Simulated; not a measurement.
Ta2Ni

```xyz
6
Lattice="2.7899 0.0000 0.0000 0.0000 5.6699 0.0000 0.0000 0.0000 6.4369" Properties=species:S:1:pos:R:3 pbc="T T T"
Ta    0.0000    1.4313    1.2224
Ta    1.3949    1.4036    5.2145
Ta    1.3949    4.2663    5.2145
Ta    0.0000    4.2386    1.2224
Ni    0.0000    0.0000    3.4124
Ni    1.3949    2.8350    3.0245
```

Space group Pmmn; a structure generated by program, which may or may not match a known phase; computed without spin polarisation.

Computed with an electronic-structure code, DFT PBE, scalar-relativistic, plane waves, PAW.

Question: Predict the valence pseudo-density and electron localisation function between the atoms.

Answer: Ta–Ni (2.62 Å): ρ is about 0.33 e/Å³ halfway; the ELF is about 0.25 at the midpoint (no shared electron pair shows on this line).
Ta–Ni (2.68 Å): the density is about 0.32 e/Å³ at the midpoint; the ELF is about 0.30 at the midpoint; no localised pair shows between them.

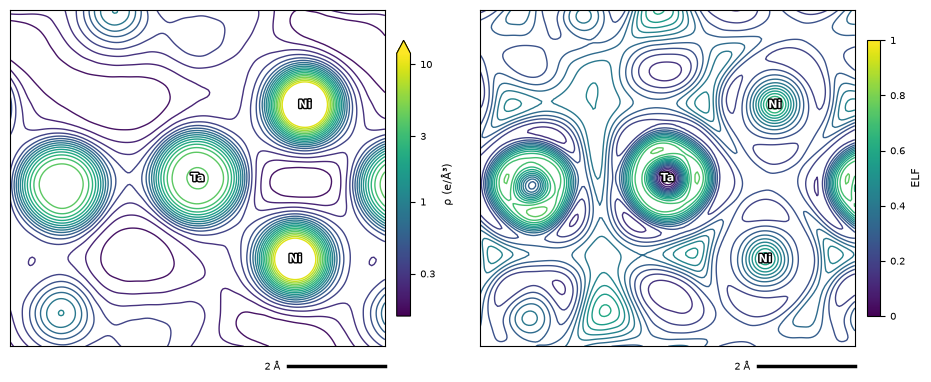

Computed valence pseudo-density and electron localisation function on the (111) plane of the conventional cell, in this order. Atoms just off the plane (Ta, 0.3 Å away) can leave unmarked features too.

In a PAW calculation such maps are meaningful between the atoms, not at the nuclei.

Time and hardware: the PBE cell relaxation behind this (6 atoms in its input) took 65 s on 4 threads of Intel Xeon Platinum 8488C (Sapphire Rapids), with a peak memory of 0.97 GiB. The command was `dft run input.yaml --threads 4 --pin off --max-ram 8192MiB --backend cpu --events-out ev --progress --plain --runs-dir out`. The host was shared, and the program was a development build.
